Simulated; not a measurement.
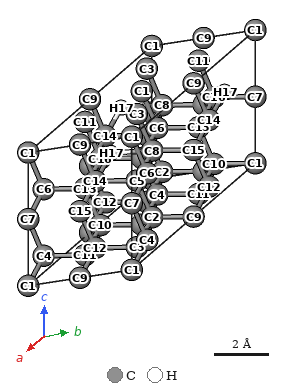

Starting structure of a defect cell of composition HC$_{16}$. The picture is a ball-and-stick view of the conventional cell (2 times the calculation's cell), seen from a free direction. Lengths and directions refer to the drawn axes.

It is an interstitial H in diamond C. The run was meant to prepare an end point of a later path (interstitial hop) calculation, from a guessed geometry; whether the relaxed structure still is that end point isn't judged here.

Level of theory: DFT PBE, scalar-relativistic, plane waves, PAW.

The input:
```yaml
crystal:
  lattice:
    - [0.0, 3.57, 3.57]
    - [3.57, 0.0, 3.57]
    - [3.57, 3.57, 0.0]
  atoms:
    - { symbol: C, position: [0.0, 0.0, 0.0] }
    - { symbol: C, position: [0.125, 0.125, 0.125] }
    - { symbol: C, position: [0.0, 0.0, 0.5] }
    - { symbol: C, position: [0.125, 0.125, 0.625] }
    - { symbol: C, position: [0.0, 0.5, 0.0] }
    - { symbol: C, position: [0.125, 0.625, 0.125] }
    - { symbol: C, position: [0.0, 0.5, 0.5] }
    - { symbol: C, position: [0.125, 0.625, 0.625] }
    - { symbol: C, position: [0.5, 0.0, 0.0] }
    - { symbol: C, position: [0.625, 0.125, 0.125] }
    - { symbol: C, position: [0.5, 0.0, 0.5] }
    - { symbol: C, position: [0.625, 0.125, 0.625] }
    - { symbol: C, position: [0.5, 0.5, 0.0] }
    - { symbol: C, position: [0.625, 0.625, 0.125] }
    - { symbol: C, position: [0.5, 0.5, 0.5] }
    - { symbol: C, position: [0.625, 0.625, 0.625] }
    - { symbol: H, position: [0.7517446, 0.7366209, 0.7633253], spin: 1.0 }
magnetization:
  spin_polarized: true
basis:
  ecutwfc: 420.0
kpoints:
  mp_grid: { grid: [3, 3, 3] }
hamiltonian:
  xc: pbe
scf:
  occupations: { method: gaussian, width: 0.02 }
  lower_state_search: "off"
relax:
  f_tol: 0.03
  max_steps: 60
  adjacent_minimum: "off"
```

Command:
```bash
dft run input.yaml --threads 2 --pin off --max-ram 5120MiB --backend cpu --events-out ev --progress --plain --runs-dir out
```

### What does the optimiser find from here?

The atom that moves furthest is H17 (0.063 Å roughly along +c). Largest moves by element: H 0.063 Å, C 0.024 Å. The lattice vectors keep their values. Near-neighbour distances that change, for instance: C14–H17 1.491 → 1.549 Å, C12–H17 1.602 → 1.551 Å, C10–C11 1.546 → 1.532 Å, C11–C12 1.546 → 1.559 Å. The energy falls by 86.1 meV per cell of the calculation in 3 geometry steps. The largest force component goes from 1.3 to 0.0071 eV/Å. Cost: 23 s on 2 threads of Arm Neoverse V2 (shared host), peak memory 0.38 GiB.

The structure at the end:

```
CELL_PARAMETERS angstrom
0.00000 3.57000 3.57000
3.57000 0.00000 3.57000
3.57000 3.57000 0.00000
ATOMIC_POSITIONS crystal
C 0.00009 0.99923 0.00078
C 0.12551 0.12463 0.12619
C 0.00303 0.00216 0.49784
C 0.12550 0.12463 0.62456
C 0.00305 0.49627 0.00373
C 0.12550 0.62301 0.12619
C 0.00303 0.49629 0.49785
C 0.12614 0.62388 0.62544
C 0.49716 0.00216 0.00371
C 0.62387 0.12463 0.12619
C 0.49716 0.00216 0.49784
C 0.62476 0.12523 0.62544
C 0.49715 0.49628 0.00372
C 0.62477 0.62389 0.12676
C 0.50009 0.49923 0.50078
C 0.62475 0.62388 0.62544
H 0.75016 0.74905 0.75089
```

The end point in the same view:

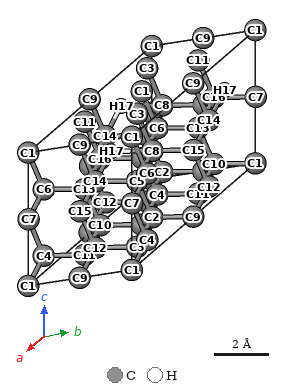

Limits of the set-up: the k-point mesh may be coarse for a cell with partly filled bands; the periodic images lie only 5.0 Å apart, so the values are limited by the cell's size.
